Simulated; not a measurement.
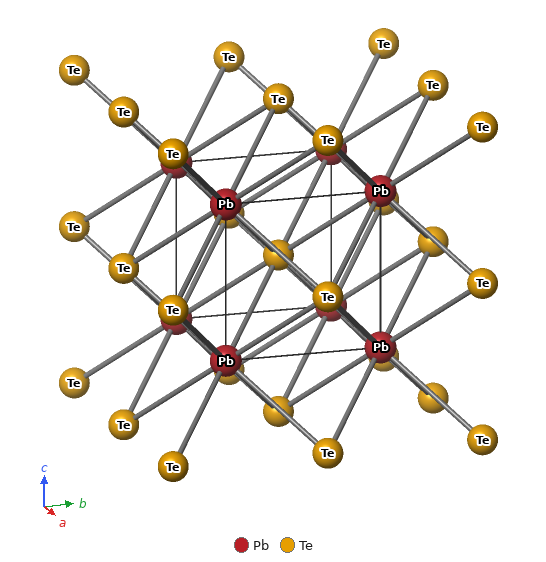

The crystal in a ball-and-stick representation, seen slightly off an axis. The lines enclose the conventional unit cell; boundary atoms appear with their images. The first bonded neighbours in the surrounding cells are also shown. Cell: a = 4.01 Å, b = 4.01 Å, c = 4.01 Å, α = 90.00°, β = 90.00°, γ = 90.00°.

The model was built from a structure type filled with these elements by a generator (whether the compound takes this form wasn't checked). Earlier steps of the study may have refined or changed the cell and positions. A calculation with the program used it as input.

**Describe the arrangement of the atoms.**

The stoichiometry is TePb. The atoms follow space group Pm-3m (No. 221); the Bravais lattice is primitive cubic. Its structure type: caesium chloride (CsCl, B2) type. With Z = 1, the cell contains 1 Te, 1 Pb. About every Pb there are eight Te in a cubic arrangement at about 3.5 Å. Te is linked to eight Pb in a cubic arrangement at about 3.5 Å. The bonds build a three-dimensional framework.

The numbers come from an electronic-structure code, DFT PBE, scalar-relativistic, plane waves, PAW, using E_cut = 420 eV, 8×8×8 k-mesh, Gaussian smearing of 0.05 eV, no spin polarisation.

**Classify it as metallic or gapped, with the value.**

A metal: bands cross the Fermi level.

**What charge does Bader's analysis assign to each element?**

Te -0.67 e; Pb +0.67 e.

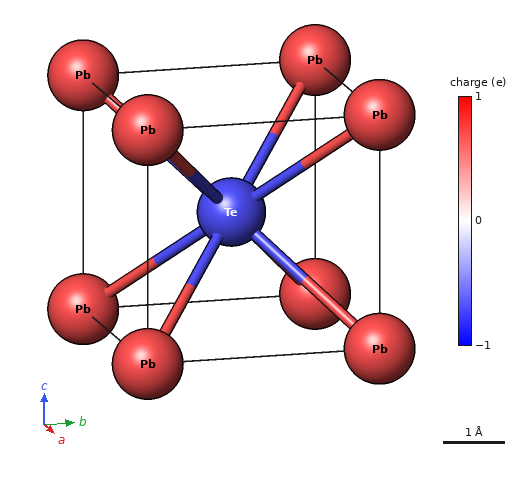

The atoms coloured by those charges. The run's cell of 2 atoms is drawn.

**Has the structure come to rest?**

Yes. All forces vanish to within 0.01 eV/Å. The pressure is 0.0 GPa, close to zero.

The PBE single point behind this (2 atoms in its input) needed 8.1 s of wall time on 2 threads of Arm Neoverse V2, with a peak memory of 0.36 GiB. Command: `dft run input.yaml --threads 2 --pin off --max-ram 2662MiB --backend cpu --events-out ev --progress --plain --runs-dir out`. The host was shared, and the program was a development build.
